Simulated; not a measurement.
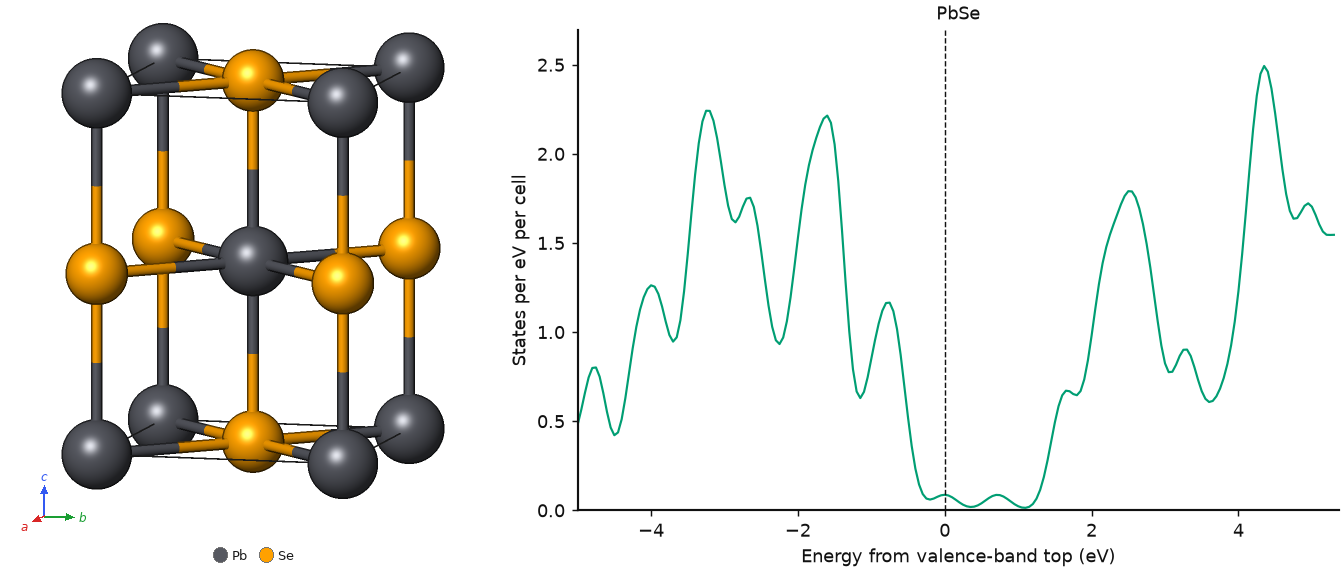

Density of states, beside the structure. Energies are counted from the top of the valence band. The curve is built from the levels of the k mesh with Gaussians 0.4 eV wide, which also blur the band edges.

Calculation on PbSe, space group I4/mmm, 2 atoms in the cell, rocksalt type, epitaxial (xy) strain −1.0%; a = 4.35 Å, b = 4.35 Å, c = 4.32 Å, α = 60.20°, β = 60.20°, γ = 59.60°.

DFT, HSE06, plane waves, PAW, no spin polarisation, 6×6×6 k mesh, 420 eV cutoff.

Q: Metal or insulator, going by the density of states?

A: There is a gap; over the k points computed it is 0.72 eV (direct among those points).

Spin-orbit coupling is left out, which matters for Pb.

The HSE06 single point behind this (2 atoms in its input) took 26 s of wall time on one NVIDIA H100 GPU, with 2 threads of AMD EPYC 7R13 (Zen 3). The host was shared with other jobs. The program was a development build.
